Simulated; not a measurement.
Input of the run:

```
crystal:
  lattice:
    - [2.5585553649, 0.0, 0.0]
    - [-1.2792776824, 2.215773943, 0.0]
    - [0.0, 0.0, 8.4091843599]
  atoms:
    - { symbol: B, position: [0.0, 0.0, 0.0933732173] }
    - { symbol: B, position: [0.0, 0.0, 0.5933732173] }
    - { symbol: B, position: [0.3333333333, 0.6666666667, 0.3440583362] }
    - { symbol: B, position: [0.6666666667, 0.3333333333, 0.8440583362] }
    - { symbol: "N", position: [0.0, 0.0, 0.4067451358] }
    - { symbol: "N", position: [0.0, 0.0, 0.9067451358] }
    - { symbol: "N", position: [0.3333333333, 0.6666666667, 0.1558233107] }
    - { symbol: "N", position: [0.6666666667, 0.3333333333, 0.6558233107] }
basis:
  ecutwfc: 500
kpoints:
  mp_grid: { grid: [12, 12, 4] }
  band_path:
    path:
      - [[0.0, 0.0, 0.0], [0.5, 0.0, 0.0], [0.33333333, 0.33333333, 0.0], [0.0, 0.0, 0.0], [0.0, 0.0, 0.5], [0.5, 0.0, 0.5], [0.33333333, 0.33333333, 0.5], [0.0, 0.0, 0.5]]
      - [[0.5, 0.0, 0.5], [0.5, 0.0, 0.0]]
      - [[0.33333333, 0.33333333, 0.5], [0.33333333, 0.33333333, 0.0]]
    npoints: 14
hamiltonian:
  xc: r2scan
scf:
  occupations: { method: gaussian, width: 0.02 }
  n_extra_bands: 20
output:
  forces: true
  stress: true
  eigenvalues: true
  populations: true
  dos: { projected: true, de: 0.02, nscf_kmesh: { grid: [18, 18, 6] } }
  bader: true
```

Run as:
```bash
dft run input.yaml --threads 1 --pin off --max-ram 2560MiB --backend cpu --events-out ev --progress --plain --runs-dir out
```

What does the calculation give for the electronic structure? The path is Γ–M–K–Γ–A–L–H–A|L–M|H–K.

The material is gapped. The gap along this path is 6.05 eV and indirect, from the valence-band top at Γ to the conduction-band bottom at M; the smallest direct gap is 8.13 eV, at M. Two bands meet at the valence-band top at Γ: it is doubly degenerate (spin aside). The next level lies only 0.13 eV lower. The top valence band spans 3.9 eV and the lowest conduction band 3.7 eV. The direct gaps are 11.30 eV at H, 9.23 eV at L and 11.27 eV at K.

The structure is an invented one, so it need not be a known or stable phase.

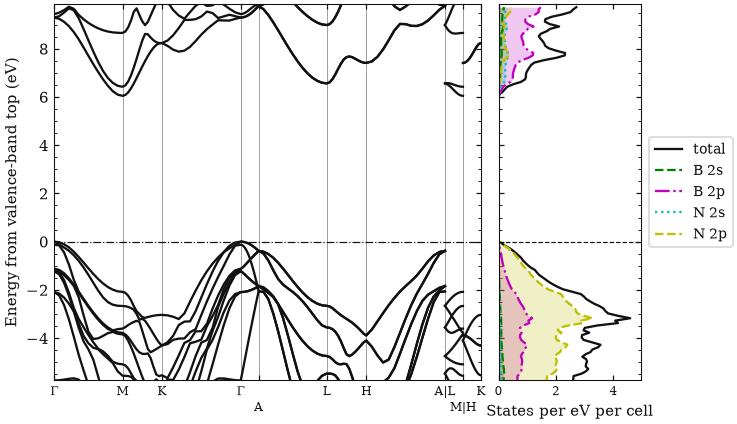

Band structure and density of states. Energies are counted from the top of the valence band. The partial curves are projected on Löwdin-orthogonalised atomic shells.

The r2SCAN single point behind this (8 atoms in its input) took 2.6 min of wall time on one thread of Arm Neoverse V1, with a peak memory of 0.49 GiB. The host was shared, so the time is rough. The program was a development build.
